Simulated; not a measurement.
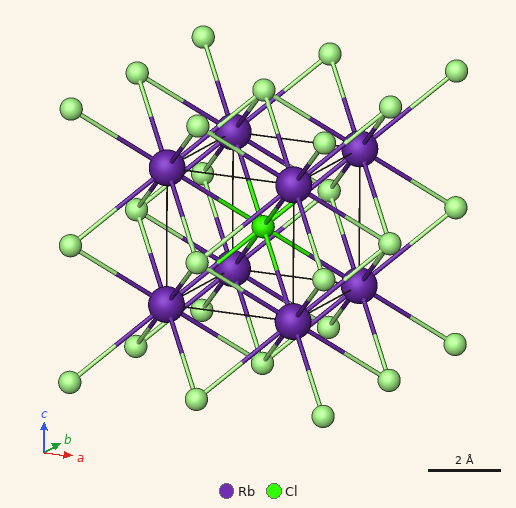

The figure gives a ball-and-stick picture of the atoms, viewed slightly off an axis. The edges of the unit cell are marked. Bonds that leave the box are completed with the atoms at their other ends, in fainter colours.

RbCl, a = 3.954 Å, b = 3.954 Å, c = 3.954 Å, α = 89.38°, β = 89.38°, γ = 89.38°. Strictly the space group is R-3m (No. 166, within 0.01 Å). It is a distorted form of a primitive cubic structure, space group Pm-3m (No. 221) within 0.25 Å: caesium chloride (CsCl, B2) type. Its origin is a structure type filled with these elements by a generator (whether the compound takes this form wasn't checked). The cell was then strained or its atoms displaced on purpose. It went into a calculation with the program.

This one geometry was computed with an electronic-structure code (DFT, plane waves, PAW) at three levels of theory: PBE, r2SCAN and HSE06. It was relaxed with r2SCAN and then strained.

**How does the band gap change with the level of theory?**

PBE: a gap of 4.91 eV, indirect; r2SCAN: a gap of 5.68 eV, indirect; HSE06: a gap of 6.25 eV, indirect.

**Collect the results in a table.**

| level | cutoff (eV) | k-mesh of the run's cell | gap (eV) | pressure (GPa) |
| --- | --- | --- | --- | --- |
| PBE | 420 | 6×6×6 | 4.91 | 0.7 |
| r2SCAN | 500 | 6×6×6 | 5.68 | -0.3 |
| HSE06 | 420 | 4×4×4 | 6.25 | 0.3 |

Gaps are taken on the k-mesh, the band path or extra points of each run.

Wall time of the runs with 2 atoms in the input: PBE single point, 3.8 s; r2SCAN single point, 8.7 s; HSE06 single point, 1.7 min. They ran on 4 threads (processor not recorded). Launch command: `dft run input.yaml --threads 4 --pin off --max-ram 3686MiB --backend cpu --events-out ev --progress --plain --runs-dir out`. Each time covers all that its run computed. The program was a development build.
